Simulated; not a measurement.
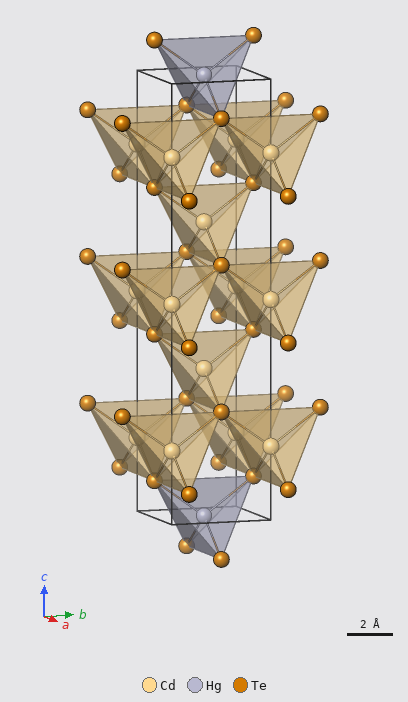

**Figure 1.** The structure (polyhedral view of the cell of the calculation, seen slightly off an axis; polyhedra are completed across the faces of the cell).

# Cd5HgTe6: band-structure calculation (part 1 of 2)

Cd5HgTe6 (12 atoms in the cell), computed with DFT PBE, scalar-relativistic, plane waves, PAW, no spin polarisation.

The structure was made by a generator, so it may or may not be a known phase.

The program's output:
```
scf.n_extra_bands = 30 over 108 filled bands (N_el = 216.0): the run solves 138 bands
Engine: dft, x86_64-unknown-linux-gnu
Pseudopotentials: kind: paw
Pseudopotential: Cd, paw, valence charge 20, recommended cutoff 420 eV (normal), Cd.paw
Pseudopotential: Hg, paw, valence charge 20, recommended cutoff 420 eV (normal), Hg.paw
Pseudopotential: Te, paw, valence charge 16, recommended cutoff 420 eV (normal), Te.paw
Functional definition: PBE
  parameter kappa = 0.804
  parameter beta = 0.06672455060314922
  exchange = pbe_x(kappa = kappa, mu = beta*pi^2/3)
  correlation = pbe_c(beta = beta)
Crystal: 12 atoms, lattice volume = 436.000 Å³
Basis set: ecut = 420 eV, 8523 PW (Γ), exchange–correlation on 64×64×270 points (8 copies of the dense FFT grid, shifted against one another)
Bands: 138, of which v1, the nominal top of the filled ones, is band 108 counted from 1 (107 counted from 0)
Symmetry: 8 space group operations
Space group: P-4m2 (ITA 115), of the structure as read, at distance tolerance 7.6e-5 Å
k-points: 30 of 128
Non-local potential: Cd, projectors of the file, l = 0: 3, l = 1: 2, l = 2: 2, l = 3: 1
Non-local potential: Hg, projectors of the file, l = 0: 3, l = 1: 2, l = 2: 2, l = 3: 1
Non-local potential: Te, projectors of the file, l = 0: 2, l = 1: 2, l = 2: 2, l = 3: 2
PAW form: soft (Blöchl's): semilocal exchange-correlation on the pseudo side does not see the compensation charge
PAW one-centre angular grid: Cd, 590 points (default); XC on 64 Gauss nodes
PAW one-centre angular grid: Hg, 590 points (default); XC on 64 Gauss nodes
PAW one-centre angular grid: Te, 590 points (default); XC on 64 Gauss nodes
Initial density: superposition of atomic densities (neutral atoms: chi_scale 0, normalization atom), corrected by the library's trained network
Initial wavefunctions: pseudopotential atomic-orbital guess
Functional: x = pbe(κ = 0.804, μ = 0.2195149727645171), c = pbe(β = 0.06672455060314922)
SCF iter   1: F=—  HF=-96970.428900 eV  |F-HF|=—  |Δ(HF+E_count)|=         —  Δρ=1.39e-3  dr2=2.40e-2  ethr=1.77e-3  ⟨swp⟩=6.4  Hψ=15839  notcnv=0  defer=328
preconditioner: auto → Resta (q_TF=auto, 2.427 Å⁻¹)  ε∞=3.5  [insulator: Δε(μ)=0.275 eV  Ē_g=11.661 eV  σ=0.010 eV  W_gap=1.00  n_scr=102 (ndim 8)  ℏωp=18.5 eV  f_vac=0.208  D(μ)=0.00/eV (n_scr^D=0)  ε∞_Penn≈3.5]
SCF iter   2: F=—  HF=-96970.425578 eV  |F-HF|=—  |Δ(HF+E_count)|=   3.32e-3  Δρ=7.22e-4  dr2=5.06e-3  ethr=1.11e-5  ⟨swp⟩=3.0  Hψ=6792  notcnv=0  defer=695
SCF iter   3: F=—  HF=-96970.425566 eV  |F-HF|=—  |Δ(HF+E_count)|=   1.20e-5  Δρ=2.34e-4  dr2=5.93e-4  ethr=2.34e-6  ⟨swp⟩=2.0  Hψ=5262  notcnv=0  defer=695
SCF iter   4: F=—  HF=-96970.425724 eV  |F-HF|=—  |Δ(HF+E_count)|=   1.58e-4  Δρ=1.02e-4  dr2=8.83e-5  ethr=2.75e-7  ⟨swp⟩=2.4  Hψ=5570  notcnv=0  defer=695
SCF iter   5: F=—  HF=-96970.425934 eV  |F-HF|=—  |Δ(HF+E_count)|=   2.10e-4  Δρ=4.63e-5  dr2=2.65e-5  ethr=4.09e-8  ⟨swp⟩=2.0  Hψ=5207  notcnv=0  defer=695
SCF iter   6: F=—  HF=-96970.425953 eV  |F-HF|=—  |Δ(HF+E_count)|=   1.93e-5  Δρ=1.93e-5  dr2=2.40e-6  ethr=1.23e-8  ⟨swp⟩=2.0  Hψ=5065  notcnv=0  defer=695
SCF iter   7: F=—  HF=-96970.425956 eV  |F-HF|=—  |Δ(HF+E_count)|=   2.83e-6  Δρ=6.05e-6  dr2=1.55e-7  ethr=1.11e-9  ⟨swp⟩=2.0  Hψ=5044  notcnv=0  defer=695
SCF iter   8: F=-96970.425956 eV  HF=-96970.425956 eV  |F-HF|=2.30e-9  |Δ(HF+E_count)|=   4.58e-7  Δρ=2.50e-6  dr2=3.23e-8  ethr=4.63e-11  ⟨swp⟩=18.0  Hψ=34178  notcnv=0
SCF 1 converged in 8 iterations: F = -96970.425956 eV  dr2 = 3.23e-8
  greatest PAW one-centre occupation: 1.000 electrons in one spin orbital (limit 2), on the Hg atom at site 5 (counted from 0), in its partial waves of l = 0
```

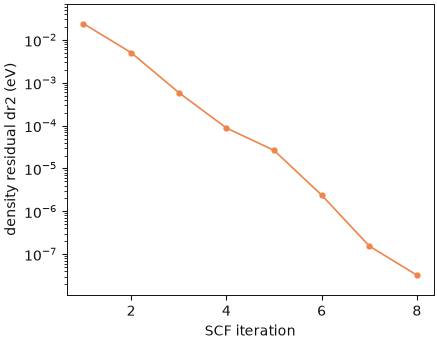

**Figure 2.** Convergence of the self-consistent field: density residual dr2 against the SCF iteration. The residual falls at every step.

```
NSCF: frozen V_eff on 93 k-points
NSCF: frozen V_eff on 56 k-points
SCF converged after 8 iterations
Free energy (F): -96970.425956 eV
Harris-Foulkes:  -96970.425956 eV  (|F-HF|=2.30e-9)
Internal energy: -96970.425956 eV  (E = F + TS)
E sigma→0 (E₀):  -96970.425956 eV
Fermi energy:    6.903702 eV
--- Per-component energies (eV) ---
  E_band       = -4882.977684
  E_kinetic    = 4205.453330
  E_local      = -32770.002433  (includes V_loc(G=0)·N_el)
  E_nonlocal   = -1621.382743
  E_hartree    = 16359.247375
  E_xc         = -1846.114462
  E_vxc        = -1990.141603  (∫ρ·V_xc dr)
  E_paw        = -58336.904676  (= ΣΔE_a)
  E_vpaw       = -5425.399285  (= ΣTr[D̂ρ^β])
  E_aug_tail   = -0.000135  (compensation charges beyond the density's cutoff)
  E_ewald      = -22960.722213
  E_smearing   = -0.000000  (= −TS)
  E_closure    = 0.000000  (closes the sum)
  Σ components = -96970.425956   (vs F -96970.425956, Δ=0.00e0)
--- Forces (eV/Å), atoms counted from 1 ---
  atom   1  Cd    -0.00000000     0.00000000    -0.00329040
  atom   2  Cd    -0.00000000    -0.00000000     0.00329040
  atom   3  Cd    -0.00000000    -0.00000000     0.00077457
  atom   4  Cd    -0.00000000    -0.00000000     0.00000000
  atom   5  Cd    -0.00000000     0.00000000    -0.00077457
  atom   6  Hg    -0.00000000    -0.00000000     0.00000000
  atom   7  Te     0.00000000    -0.00000000    -0.00921299
  atom   8  Te     0.00000000     0.00000000     0.00216637
  atom   9  Te     0.00000000     0.00000000    -0.00061085
  atom  10  Te     0.00000000    -0.00000000     0.00061085
  atom  11  Te     0.00000000    -0.00000000    -0.00216637
  atom  12  Te     0.00000000     0.00000000     0.00921299
  max |Σ_I F_I| component: 5.33e-16 eV/Å
--- Stress (GPa, compression-positive) ---
       -0.003241       0.000000       0.000000
        0.000000      -0.003241       0.000000
        0.000000       0.000000      -0.013829
  P = ⅓ Tr σ = -0.0068 GPa (-0.068 kbar)
--- Band table (eV; the first three rows and the last of 30) ---
  k-point 0: bands = ["-107.5272", "-95.3039", "-95.3032", "-95.3032", "-95.2961", "-95.2961", "-56.3663", "-56.3659", "-56.3659", "-56.3657", "-56.3657", "-56.3653", "-56.3653", "-56.3652", "-56.3652", "-56.3584", "-56.3584", "-56.3579", "-56.3579", "-56.3578", "-56.3578", "-55.9865", "-55.9844", "-55.9844", "-29.3395", "-29.3394", "-29.3394", "-29.3392", "-29.3215", "-29.3214", "-29.3149", "-29.3149", "-29.3099", "-29.3099", "-29.2190", "-29.2190", "-29.2187", "-29.2187", "-29.2187", "-29.2187", "-29.2181", "-29.2179", "-29.2177", "-29.2177", "-29.2175", "-29.2175", "-29.2131", "-29.2131", "-29.2127", "-29.2127", "-29.2119", "-29.2119", "-29.2119", "-29.2117", "-4.2178", "-4.0831", "-4.0473", "-3.8329", "-3.8294", "-3.7170", "-1.3973", "-1.3973", "-1.3826", "-1.3719", "-1.3719", "-1.3388", "-1.3388", "-1.3261", "-1.3045", "-1.3045", "-1.2808", "-1.2808", "-1.2655", "-1.2602", "-1.2254", "-1.2081", "-1.1909", "-1.1874", "-1.1807", "-1.1732", "-1.1665", "-1.1642", "-1.1525", "-1.0206", "-0.8420", "0.2771", "0.2771", "0.4724", "0.4772", "0.6041", "2.5102", "3.2031", "3.4591", "4.8232", "5.0286", "5.0286", "5.0803", "5.3436", "5.3436", "5.3975", "5.3975", "6.1443", "6.1443", "6.2359", "6.2359", "6.7378", "6.7534", "6.7534", "7.0538", "8.6850", "8.9607", "9.2914", "9.3893", "9.4290", "9.5042", "9.8404", "9.9078", "10.4685", "10.5114", "11.3444", "11.3444", "11.3460", "12.2072", "12.2072", "12.2168", "12.2168", "13.8062", "13.8779", "13.9642", "14.0110", "14.0225", "14.0225", "14.0374", "14.0411", "14.0411", "15.1281", "15.5046", "15.5046"]
  k-point 1: bands = ["-107.5272", "-95.3039", "-95.3032", "-95.3032", "-95.2961", "-95.2961", "-56.3663", "-56.3659", "-56.3659", "-56.3657", "-56.3657", "-56.3653", "-56.3653", "-56.3652", "-56.3652", "-56.3584", "-56.3584", "-56.3579", "-56.3579", "-56.3578", "-56.3578", "-55.9865", "-55.9844", "-55.9844", "-29.3395", "-29.3394", "-29.3394", "-29.3392", "-29.3215", "-29.3214", "-29.3149", "-29.3149", "-29.3099", "-29.3099", "-29.2190", "-29.2190", "-29.2187", "-29.2187", "-29.2187", "-29.2187", "-29.2181", "-29.2179", "-29.2177", "-29.2177", "-29.2174", "-29.2174", "-29.2131", "-29.2131", "-29.2127", "-29.2127", "-29.2119", "-29.2119", "-29.2119", "-29.2117", "-4.2099", "-4.1275", "-3.9574", "-3.9383", "-3.7499", "-3.7446", "-1.3972", "-1.3972", "-1.3862", "-1.3723", "-1.3723", "-1.3382", "-1.3382", "-1.3150", "-1.3050", "-1.3050", "-1.2805", "-1.2805", "-1.2655", "-1.2619", "-1.2229", "-1.2147", "-1.1908", "-1.1874", "-1.1807", "-1.1732", "-1.1665", "-1.1661", "-1.1641", "-1.0017", "-0.8489", "0.2771", "0.2771", "0.4705", "0.4774", "0.6041", "2.6064", "2.8964", "3.9506", "4.2158", "5.0986", "5.0986", "5.1363", "5.1363", "5.7148", "5.7148", "5.7771", "5.7859", "5.7859", "6.0104", "6.5155", "6.5155", "6.6509", "6.6509", "7.7734", "8.0581", "9.1504", "9.3533", "9.4051", "9.4884", "9.5854", "9.6685", "10.0727", "10.1100", "11.0103", "11.0566", "11.5720", "11.5720", "11.5984", "11.5984", "13.0598", "13.0598", "13.0708", "13.0708", "13.5075", "13.5555", "14.3412", "14.5176", "14.6663", "14.7064", "14.9729", "14.9729", "15.0005", "15.0005"]
  k-point 2: bands = ["-107.5272", "-95.3039", "-95.3032", "-95.3032", "-95.2961", "-95.2961", "-56.3663", "-56.3659", "-56.3659", "-56.3657", "-56.3657", "-56.3653", "-56.3653", "-56.3652", "-56.3652", "-56.3584", "-56.3584", "-56.3579", "-56.3579", "-56.3578", "-56.3578", "-55.9865", "-55.9844", "-55.9844", "-29.3395", "-29.3394", "-29.3394", "-29.3392", "-29.3215", "-29.3214", "-29.3149", "-29.3149", "-29.3099", "-29.3098", "-29.2189", "-29.2189", "-29.2188", "-29.2187", "-29.2187", "-29.2187", "-29.2181", "-29.2179", "-29.2177", "-29.2177", "-29.2175", "-29.2175", "-29.2131", "-29.2131", "-29.2127", "-29.2127", "-29.2119", "-29.2119", "-29.2119", "-29.2117", "-4.1813", "-4.0551", "-4.0216", "-3.8245", "-3.8213", "-3.7179", "-1.3931", "-1.3853", "-1.3791", "-1.3699", "-1.3483", "-1.3442", "-1.3394", "-1.3127", "-1.3078", "-1.2995", "-1.2855", "-1.2844", "-1.2485", "-1.2412", "-1.2186", "-1.2033", "-1.1897", "-1.1889", "-1.1820", "-1.1749", "-1.1698", "-1.1678", "-1.1313", "-0.9912", "-0.8215", "0.2796", "0.2824", "0.4881", "0.5079", "0.5957", "2.5163", "3.1162", "3.3508", "4.4751", "4.6627", "4.7772", "5.1049", "5.1949", "5.2488", "5.4028", "5.4566", "5.7614", "6.1528", "6.2232", "6.2417", "6.2856", "6.5541", "6.7135", "7.8663", "8.6604", "8.9098", "9.4135", "9.5105", "9.5959", "9.9652", "10.2140", "10.2564", "10.8256", "10.8756", "11.1996", "11.4227", "11.6087", "12.1150", "12.1211", "12.1541", "12.1636", "13.0012", "13.0153", "13.7019", "13.7153", "14.2836", "14.2937", "14.4540", "14.5646", "14.9113", "14.9443", "14.9658", "15.2720"]
```

Timing: the PBE single point behind this (12 atoms in its input) needed 12 min of wall time on one thread of Intel Xeon Platinum 8375C (Ice Lake), with a peak memory of 2.4 GiB. Command: `dft run input.yaml --threads 1 --pin off --max-ram 2560MiB --backend cpu --events-out ev --progress --plain --runs-dir out`. The host was shared, so the time is rough. The program was a development build.
